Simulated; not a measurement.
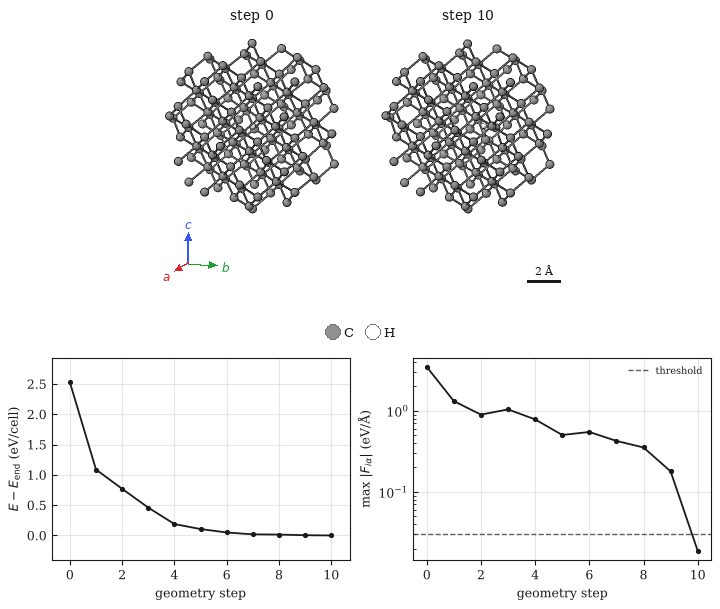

First and last geometry of a relaxation of a defect cell of composition C64H (cell charge +2), with the history of the run. Style: ball-and-stick. Shown: the atoms within 5.8 Å of the atom that moves most (axes of the cell of the calculation (origin shifted)), slightly off an axis.

Theory: DFT, PBEsol, PAW, plane waves. Set-up: plane-wave cutoff 420 eV; k-point mesh 1 × 1 × 1; mesh shifted by (0.25, 0.25, 0.25); collinear spin; atoms relaxed in a fixed cell; force threshold 0.03 eV/Å; at most 80 steps.

> Read the history and describe the run.

It converged. The H atom moves most: 0.94 Å along [−1 2 0]. Largest moves by element: H 0.94 Å, C 0.21 Å. The cell doesn't change. Some distances before and after: C–H 1.761 → 1.171 Å, C–C 1.546 → 1.943 Å, C–H 1.529 → 1.172 Å, C–C 1.620 → 1.544 Å. New near contacts form, among them: C–H (1.53 → 1.17 Å), C–H (1.76 → 1.17 Å). Among the angles between lasting bonds that change: C–C–C 111.7° → 101.8°, C–C–C 111.3° → 103.3°, C–C–C 106.8° → 113.9°. The energy falls by 2.528 eV per cell of the calculation in 10 geometry steps. Largest force component: 3.5 eV/Å at the start, 0.019 eV/Å at the end. Cost: 7.3 s on 1 × NVIDIA GB200 with 8 threads of Arm Neoverse-V2, peak memory 1.6 GiB.

Limits of the set-up: the periodic images lie only 7.1 Å apart, so the values are limited by the cell's size; the cell is charged, on a uniform background, and energies carry no finite-size correction.
